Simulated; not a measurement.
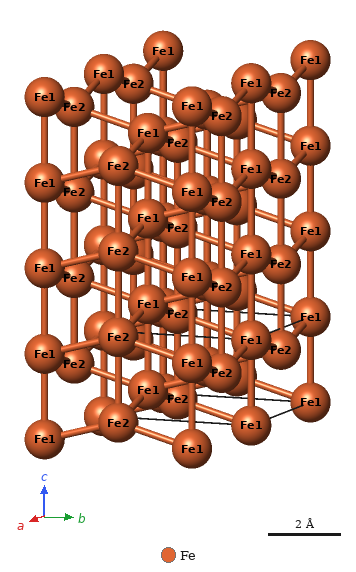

This is the input geometry for a relaxation of a crystal of Fe (built on the beta-tin_141 type) (coarse preliminary run). A ball-and-stick model of the conventional cell (2 times the calculation's cell), repeated 2 × 1 × 4 with one cell outlined, seen slightly off an axis. Lengths and directions refer to the drawn axes.

Case: beta-tin type (I4_1/amd, No. 141).

Computed with DFT PBE, scalar-relativistic, plane waves, PAW.

Input file:
```yaml
crystal:
  lattice:
    - [-2.2266965569, 2.2266965569, 1.2147040754]
    - [2.2266965569, -2.2266965569, 1.2147040754]
    - [2.2266965569, 2.2266965569, -1.2147040754]
  atoms:
    - { symbol: Fe, position: [0.0, 0.0, 0.0], spin: 2.44 }
    - { symbol: Fe, position: [0.75, 0.25, 0.5], spin: 2.44 }
basis:
  ecutwfc: 420
kpoints:
  mp_grid: { grid: [8, 8, 8] }
hamiltonian:
  xc: pbe
scf:
  occupations: { method: gaussian, width: 0.1 }
  lower_state_search: "off"
output:
  forces: true
  stress: true
  eigenvalues: true
  populations: true
magnetization:
  spin_polarized: true
relax:
  adjacent_minimum: "off"
  f_tol: 0.04
  max_steps: 70
  cell: { stress_tol: 0.4 }
```

### Where does the relaxation end?

Over 3 accepted moves (4 points after the start) the energy falls by 17.4 meV per atom. All forces vanish by symmetry, so only the cell relaxes. The pressure goes from 6.97 to 0.02 GPa. The SCF was repeated once at an unchanged geometry on a basis and grid sized afresh for the cell, which shifted the energy by 0.5 meV per atom at most. No atom moves by more than 0.005 Å relative to the cell. Cell: a = b 4.453 → 4.575 Å (+2.7 %), c 2.429 → 2.452 Å (+0.9 %). Volume +6.5 %. Near-neighbour distances that change, for instance: Fe1–Fe2 2.308 → 2.368 Å, Fe1–Fe1 2.429 → 2.452 Å. The space group stays I4_1/amd (No. 141).

The structure at the end:

```
Fe
1.0
    -2.28734    2.28734    1.22608
     2.28734   -2.28734    1.22608
     2.28734    2.28734   -1.22608
Fe
2
Cartesian
  2.2873 -2.2873 1.2261
  0.0000 2.2873 0.6130
```

After the run, drawn alike:

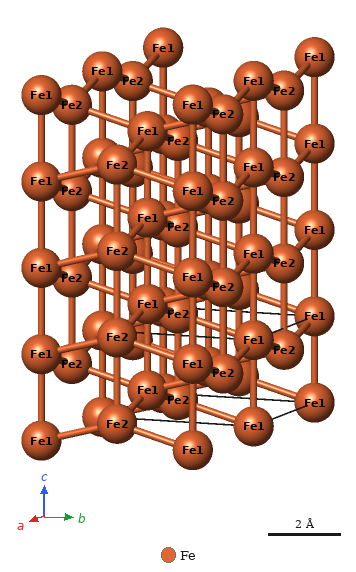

Timing: the PBE cell relaxation behind this (2 atoms in its input) needed 21 s (wall time) on one thread (processor not recorded). The program was a development build.
